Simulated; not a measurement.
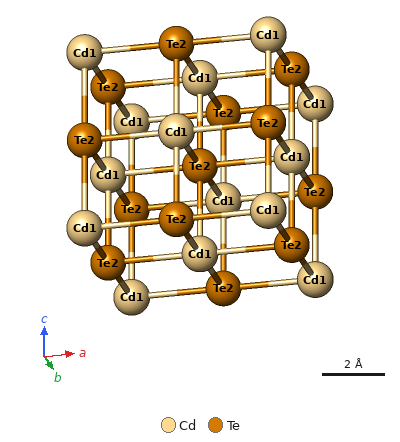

The structure (ball-and-stick view of the cell 4 times as large as that of the calculation, set on its symmetry axes, seen at an oblique angle; atoms are numbered from 1 in the order of the input). Near neighbours in the crystal (not all of them lie inside the picture): Cd has 6 Te at 3.06 Å; Te has 6 Cd at 3.06 Å.

## CdTe: a failed or faulty run and its cure

System: CdTe (2 atoms in the cell).
Method of the first run: DFT, PBE, all-electron LAPW, scalar-relativistic.

Text and figures count atoms from 1; the logs count them from 0 in places.

### The input, the first run
```yaml
crystal:
  lattice:
    - [0.0, 3.0619746477, 3.0619746477]
    - [3.0619746477, 0.0, 3.0619746477]
    - [3.0619746477, 3.0619746477, 0.0]
  atoms:
    - { symbol: Cd, position: [0.0, 0.0, 0.0] }
    - { symbol: Te, position: [0.5, 0.5, 0.5] }
kpoints:
  mp_grid: { grid: [12, 12, 12] }
scf:
  occupations: { method: fermi_dirac, width: 0.05 }
hamiltonian:
  xc: pbe
  pseudopotentials:
    kind: all_electron
    lapw: { basis_error: 0.0005, muffin_tin_radii: { Cd: 1.623, Te: 1.623 } }
output:
  forces: true
  stress: true
  eigenvalues: true
```

Hardware: 1 CPU thread, shared host.

### Output (the first run)
```
Error: `kind: all_electron` solves this crystal on LAPW (the input types lapw, or this build lists no dataset of some species for it), and no LAPW basis is found for it: the given muffin-tin radii of Cd and Te, or the smallest supported ones, add up to 3.246 Å, and 3.062 Å are free between these atoms; give smaller radii, or leave one out; where each species has a listed dataset, leave lapw and dirac_shells out and run without spin–orbit coupling, or set another kind (and leave the keys of all_electron out)
```

Question: Diagnose this run and give a change of the input that cures it.

Answer: The program refused the input: “`kind: all_electron` solves this crystal on LAPW (the input types lapw, or this build lists no dataset of some species for it), and no LAPW basis is found for it: the given muffin-tin radii of Cd and Te, or the smallest supported ones, add up to 3.246 Å, and 3.062 Å are free between these atoms; give smaller radii, or leave one out …”

A run of the same system that converges differs from this input as follows (lines with − go, lines with + come):
```diff
-    lapw: { basis_error: 0.0005, muffin_tin_radii: { Cd: 1.623, Te: 1.623 } }
+    lapw: { basis_error: 0.0005, muffin_tin_radii: { Cd: 0.869, Te: 0.869 } }
```

### Output, shortened to warnings, some set-up lines, iterations and results (the second run)
```
Basis set: ecut = 815.7750694948344 eV, 3071 PW (Γ), exchange–correlation at level 2
Symmetry: 48 space group operations
k-points: 72 of 1728
Initial density: superposition of atomic densities (chi_scale 0.1, normalization cell, long waves kept (reshape's long-wave potential 0.00 eV rms))
[...]
SCF iter   1: F=—  HF=-337120.641926 eV  |F-HF|=—  |Δ(HF+E_count)|=         —  Δρ=2.37e-2  dr2=7.95e-1  ethr=9.94e-4  ⟨swp⟩=2.2  Hψ=21325  notcnv=0
SCF iter   2: F=—  HF=-337120.492016 eV  |F-HF|=—  |Δ(HF+E_count)|=   1.50e-1  Δρ=1.63e-2  dr2=3.61e-1  ethr=9.94e-4  ⟨swp⟩=2.0  Hψ=10227  notcnv=0
SCF iter   3: F=—  HF=-337120.389606 eV  |F-HF|=—  |Δ(HF+E_count)|=   1.02e-1  Δρ=4.69e-3  dr2=2.46e-2  ethr=3.08e-5  ⟨swp⟩=2.0  Hψ=17853  notcnv=0
SCF iter   4: F=—  HF=-337120.381751 eV  |F-HF|=—  |Δ(HF+E_count)|=   7.86e-3  Δρ=1.43e-3  dr2=5.97e-4  ethr=3.08e-5  ⟨swp⟩=2.6  Hψ=10277  notcnv=0
SCF iter   5: F=—  HF=-337120.381129 eV  |F-HF|=—  |Δ(HF+E_count)|=   6.21e-4  Δρ=3.90e-4  dr2=4.98e-5  ethr=7.46e-7  ⟨swp⟩=3.0  Hψ=10267  notcnv=0
SCF iter   6: F=—  HF=-337120.381149 eV  |F-HF|=—  |Δ(HF+E_count)|=   1.92e-5  Δρ=8.40e-5  dr2=6.10e-6  ethr=6.23e-8  ⟨swp⟩=3.0  Hψ=9907  notcnv=0
SCF iter   7: F=—  HF=-337120.381148 eV  |F-HF|=—  |Δ(HF+E_count)|=   5.77e-7  Δρ=1.32e-5  dr2=1.09e-7  ethr=7.62e-9  ⟨swp⟩=3.0  Hψ=9965  notcnv=0
SCF iter   8: F=-337120.381148 eV  HF=-337120.381148 eV  |F-HF|=2.68e-9  |Δ(HF+E_count)|=   3.68e-8  Δρ=2.16e-6  dr2=2.08e-9  ethr=1.37e-10  ⟨swp⟩=3.0  Hψ=9919  notcnv=0
SCF 1 converged in 8 iterations: F = -337120.381148 eV  dr2 = 2.08e-9
SCF converged after 8 iterations
Free energy (F): -337120.381148 eV
Harris-Foulkes:  -337120.381148 eV  (|F-HF|=2.68e-9)
Internal energy: -337120.372925 eV  (E = F + TS)
E sigma→0 (E₀):  -337120.377037 eV
Entropy (-TS):   -0.008223 eV (-4.111 meV/atom)
Fermi energy:    11.498339 eV
--- Per-component energies (eV) ---
  E_band       = -22297.352486
  E_kinetic    = 354731.134777
  E_xc         = -9000.904386
  E_electrostatic = -682850.603317  (all electrons and nuclei)
  E_smearing   = -0.008223  (= −TS)
  E_closure    = 0.000000  (closes the sum)
  E_atoms      = -337115.932394  (free atoms, spherical and without spin; not in F)
  Σ components = -337120.381148   (vs F -337120.381148, Δ=0.00e0)
  Basis errors (estimates in eV, not in F): energy 1.8e-4 per atom: plane waves 1.8e-4 (1.2e-4 summed), levels above the bands 2.6e-89, relativity 2.7e-7, radial functions 1.3e-6, core shells 9.0e-14; eigenvalues (radial functions only) 1.5e-5; not estimated: angular momenta, meshes, grids; target …
--- Forces (eV/Å), atoms counted from 1 ---
  atom   1  Cd     0.00000000    -0.00000000    -0.00000000
  atom   2  Te    -0.00000000    -0.00000000     0.00000000
  max |Σ_I F_I| component: 5.47e-29 eV/Å
--- Stress (GPa, compression-positive) ---
        0.009767      -0.000000       0.000000
       -0.000000       0.009767       0.000000
        0.000000       0.000000       0.009767
  P = ⅓ Tr σ = 0.0098 GPa (0.098 kbar)
```

### The two runs side by side

| quantity | the first run | the second run |
| --- | --- | --- |
| outcome | refused | converged |
| free energy per atom (eV) | – | −168560.1906 |
| pressure (GPa) | – | 0.01 |
| volume per atom (Å³) | – | 28.71 |
| largest force (eV/Å) | – | 0.000 |
| SCF iterations | – | 8 |
| irreducible k-points | – | 72 |
| plane waves at Γ | – | 3071 |
